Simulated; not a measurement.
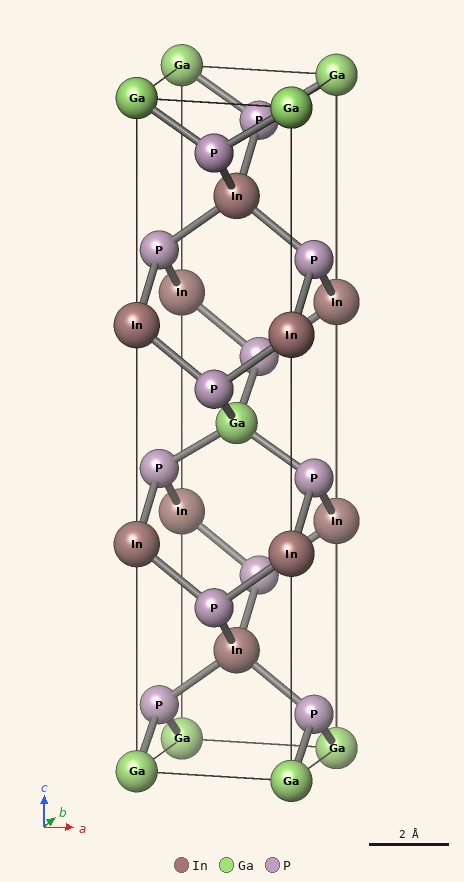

We look at a ball-and-stick model of the crystal slightly off an axis. The parallelepiped is the conventional unit cell. Cell: a = 4.10 Å, b = 4.10 Å, c = 17.52 Å, α = 90.00°, β = 90.00°, γ = 90.00°.

Origin of the cell: a structure type filled with these elements by a generator (whether the compound takes this form wasn't checked). Earlier steps of the study, as a rule a relaxation of our own, may have changed the cell and positions, so they can lie some per cent off the listed ones. It was run through an electronic-structure code as a DFT input.

Question: Describe the arrangement of the atoms.

Answer: The compound is In2GaP3. Space group I-4m2 (No. 119), lattice body-centred tetragonal. Atoms per cell: 12 (4 In, 2 Ga, 6 P). Each In atom has four P in a tetrahedral arrangement at about 2.6 Å around it. Ga is linked to four P in a tetrahedral arrangement at about 2.4 Å. P takes two kinds of site: 4f with two In and two Ga in a tetrahedral arrangement (about 2.6 Å to In, 2.4 Å to Ga); 2d with four In in a tetrahedral arrangement at about 2.6 Å. The bonds build a three-dimensional framework.

Computational set-up: DFT PBE, scalar-relativistic, plane waves, PAW, a 420 eV plane-wave basis, k-points about 0.22 Å⁻¹ apart, Gaussian smearing of 0.02 eV, no spin polarisation.

Question: How large a gap does the method give, if there is one?

Answer: A semiconductor at this level, with a gap of 0.62 eV, direct.

Question: Give the Bader charge of each element.

Answer: In +0.88 e; Ga +0.84 e; P -0.89 to -0.85 e.

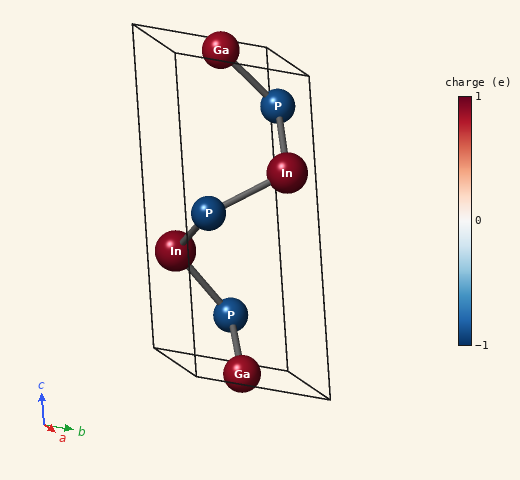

The atoms coloured by those charges. The run's cell of 6 atoms is drawn in a reduced setting, so axes and origin can differ from the first picture.

Question: Can this geometry be taken as optimised?

Answer: Yes. All forces vanish to within 0.01 eV/Å. The pressure is 0.0 GPa, close to zero.

Run time: the PBE single point behind this (6 atoms in its input) took 83 s on 4 threads of Arm Neoverse V2, with a peak memory of 1.3 GiB. The command was `dft run input.yaml --threads 4 --pin off --max-ram 8192MiB --backend cpu --events-out ev --progress --plain --runs-dir out`. The host was shared, so the time is rough. The program was a development build.
